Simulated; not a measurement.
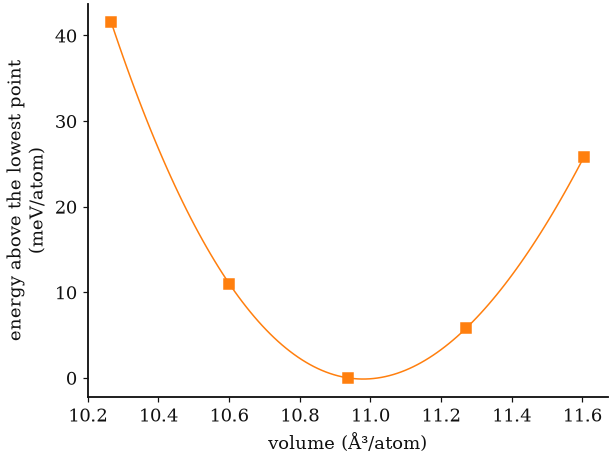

The picture above shows the energy above the lowest point against volume for ZrO₂, space group Fm-3m (No. 225) (one of a set of cubic test structures, which need not be the stable phase).

Computed with a development build: equation of state of a cubic crystal from periodic Kohn-Sham density functional theory without spin, third-order Birch-Murnaghan fit to the free energies; pressure of the converged LAPW basis. Level: r2SCAN.

```tsv
setting	value
structure type	fluorite
atoms in cell	3
space group number	225
lattice centring	face-centred primitive
k mesh	12×12×12
occupation method	Fermi–Dirac
occupation width	0.1 eV
datasets	all-electron LAPW
density tolerance	1e-09 eV
bands	28
nucleus	point
search for lower states	default
```

From this curve and the settings, what does the calculation give for the pressure at the same points?

The pressure falls from 19.8 GPa at volume 10.27 Å³/atom to −12.7 GPa at 11.61 Å³/atom, and changes sign near 10.98 Å³/atom.

```
volume (Å³/atom)  pressure (GPa)
           10.27            19.8
           10.60             9.7
           10.94             1.0
           11.27            -6.4
           11.61           -12.7
```

Limits of the calculation: cubic model structure, not the ambient form.
